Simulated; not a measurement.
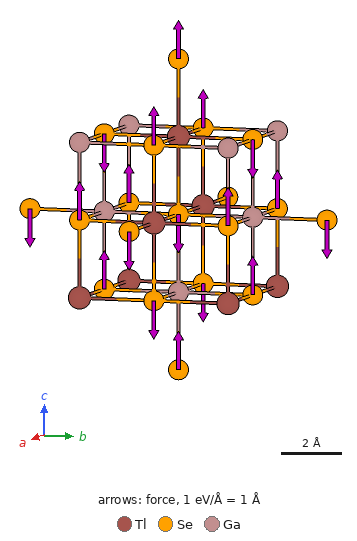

Starting geometry of crystalline TlGaSe$_{2}$ (a generated structure, set up in I4_1/amd) with the computed forces as purple arrows. The picture is a ball-and-stick view of the atoms within 5.8 Å of the atom that moves most (axes of the conventional cell (2 times the calculation's cell)), seen slightly off an axis. Lengths and directions refer to the drawn axes.

These are results of DFT, PBEsol, plane waves, PAW, not measurements. Set-up: plane-wave cutoff 420 eV; k-point mesh 6 × 6 × 6; occupations fermi dirac; smearing width 0.03 eV; no spin polarisation; cell and atoms relaxed; force threshold 0.01 eV/Å; at most 120 steps.

> Is this structure relaxed? If not, where do the atoms go?

It isn't relaxed: the largest force vector, on Se atoms, is 1.33 eV/Å. The atoms end up moving mostly along the starting forces (cosine between the two patterns 1.00). After 8 accepted moves (10 points after the start) the energy has fallen by 368 meV per atom. The largest force component goes from 1.3 to 0.00052 eV/Å. Pressure: 26.43 GPa at the start and 0.02 GPa at the end. At 2 points the geometry stayed and the basis and grid were re-selected for the new cell (energy shift of 1.9 meV per atom at most each time). The largest moves relative to the cell, 0.22 Å, are those of Se atoms. Tl and Ga stay in place. The drawn cell changes as follows: a = b 5.264 → 5.813 Å (+10.4 %), c 10.528 → 11.102 Å (+5.5 %); the volume changes by +28.6 %. Near-neighbour distances that change, for instance: Se–Tl 2.632 → 2.996 Å, Ga–Se 2.632 → 2.915 Å, Se–Tl 2.632 → 2.915 Å, Ga–Se 2.632 → 2.555 Å. Among the angles between lasting bonds that change: Se–Tl–Se 180.0° → 171.3°, Se–Ga–Se 180.0° → 171.3°, Ga–Se–Ga 180.0° → 171.3°. The space group stays I4_1/amd (No. 141). The run took 40 s on 4 threads of Intel(R) Xeon(R) Platinum 8488C (Sapphire Rapids), on a shared host, peak memory 0.91 GiB.
